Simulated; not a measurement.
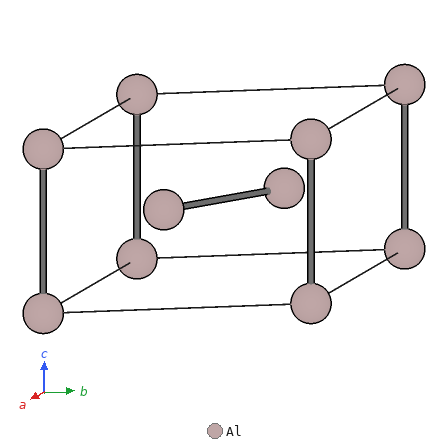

System: Al, space group P6/mmm (No. 191). The picture shows the conventional cell.

Starting cell:
```
CELL_PARAMETERS angstrom
4.60503 0.00000 0.00000
-2.30251 3.98807 0.00000
0.00000 0.00000 2.85028
ATOMIC_POSITIONS crystal
Al 0.00000 0.00000 0.00000
Al 0.33333 0.66667 0.50000
Al 0.66667 0.33333 0.50000
```

Input of one of the runs behind the figure:
```
crystal:
  lattice:
    - [4.5427899638, 0.0, 0.0]
    - [-2.2713949819, 3.9341715127, 0.0]
    - [0.0, 0.0, 2.8117606328]
  atoms:
    - { symbol: Al, position: [0.0, 0.0, 0.0] }
    - { symbol: Al, position: [0.3333333333, 0.6666666667, 0.5] }
    - { symbol: Al, position: [0.6666666667, 0.3333333333, 0.5] }
hamiltonian:
  xc: revpbe
  pseudopotentials:
    kind: paw
    paw:
      Al: "pseudopotentials/Al.paw"
basis:
  ecutwfc: 420
  fft_grid_basis: typed
kpoints:
  mp_grid: { grid: [9, 9, 12], shift: [0, 0, 0] }
magnetization:
  spin_polarized: false
scf:
  occupations: { method: fermi_dirac, width: 0.1 }
  lower_state_search: "off"
output:
  stress: true
```

Command:
```bash
dft run input.yaml --threads 2 --pin off --max-ram 5120MiB --backend cpu --events-out ev --progress --plain --runs-dir out
```

Computed with an electronic-structure code: plane-wave DFT, scalar-relativistic PAW made under PBE with cores redone for the functional, no dispersion; the given relaxed cell is scaled uniformly, energy at zero smearing counts from the unscaled cell, pressure at the given Fermi-Dirac smearing is positive in compression. Level: revPBE, no spin polarisation.

| setting | value |
| --- | --- |
| wave cutoff | 420 eV |
| smearing width | 0.1 eV |
| k mesh | 9×9×12 |

V(given) is 17.45 Å³/atom.

What does the calculation give for the energy change per atom and pressure against V/V(given)? The V/V(given) takes the values 0.88, 0.92, 0.96, 1.00, 1.04, 1.08, 1.12.

A third-order Birch–Murnaghan fit gives V0 = 17.49 Å³/atom, B0 = 66.1 GPa and B′ = 4.2. The energy change per atom is 67.53 meV at V/V(given) 0.88 and 40.82 meV at 1.12; the lowest computed point is at V/V(given) 1.00 (0.00 meV). The pressure falls from 11.31 GPa at V/V(given) 0.88 to −5.78 GPa at 1.12, and changes sign near 1.00.

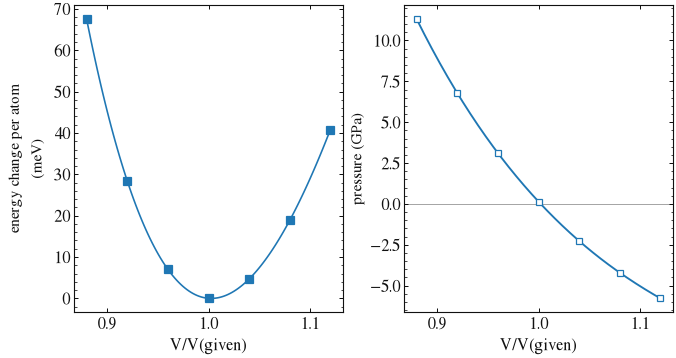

Time and hardware: 7 timed runs behind this (revPBE equation of state; inputs of 3 atoms) took 1 to 1.5 s of wall time each (median 1.1 s), on 2 threads of Arm Neoverse V2. The hosts were shared with other jobs. The program was a development build.
